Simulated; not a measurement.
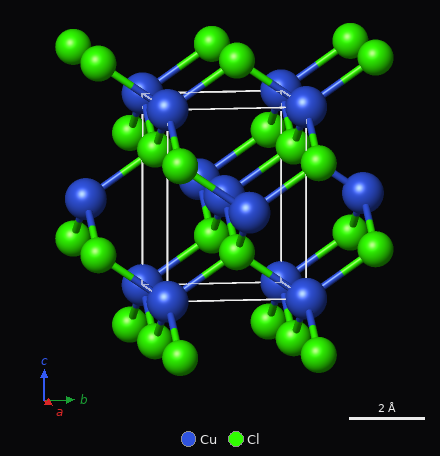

Drawn in the ball-and-stick manner and seen slightly off an axis. The conventional unit cell is outlined; an atom on or near a face, edge or corner is repeated at each equivalent position. Atoms just outside the outline that bond to atoms inside are added.

CuCl, space group I-4m2 (No. 119), a = 3.788 Å, b = 3.788 Å, c = 5.195 Å, α = 90.00°, β = 90.00°, γ = 90.00°. Origin of the cell: a structure type filled with these elements by a generator (whether the compound takes this form wasn't checked). The cell was then strained or its atoms displaced on purpose. It went into a calculation with the program.

This one geometry was computed with an electronic-structure code (DFT, plane waves, PAW) at three levels of theory: r2SCAN, HSE06 and PBE. It was relaxed with r2SCAN and then strained.

Which level gives the highest pressure at this volume, and what does that say about its equilibrium volume?

Highest: HSE06 (4.6 GPa), which points to the largest equilibrium volume. Lowest, with the smallest volume: r2SCAN (1.9 GPa). Levels within 0.5 GPa of each other can't be told apart.

How does the band gap change with the level of theory?

PBE: a gap of 0.63 eV, direct; r2SCAN: a gap of 1.01 eV, direct; HSE06: a gap of 2.42 eV, direct.

Collect the results in a table.

| level | cutoff (eV) | k-mesh of the run's cell | gap (eV) | pressure (GPa) |
| --- | --- | --- | --- | --- |
| r2SCAN | 500 | 8×8×8 | 1.01 | 1.9 |
| HSE06 | 420 | 6×6×6 | 2.42 | 4.6 |
| PBE | 420 | 8×8×8 | 0.63 | 3.9 |

Gaps are taken on the k-mesh, the band path or extra points of each run.

Wall time of the runs with 2 atoms in the input: PBE single point, 0.65 s; r2SCAN single point, 1.4 s; HSE06 single point, 13 s. They ran on 4 threads (processor not recorded). Launch command: `dft run input.yaml --threads 4 --pin off --max-ram 3686MiB --backend cpu --events-out ev --progress --plain --runs-dir out`. The times give a sense of scale, and aren't a controlled comparison. The program was a development build.
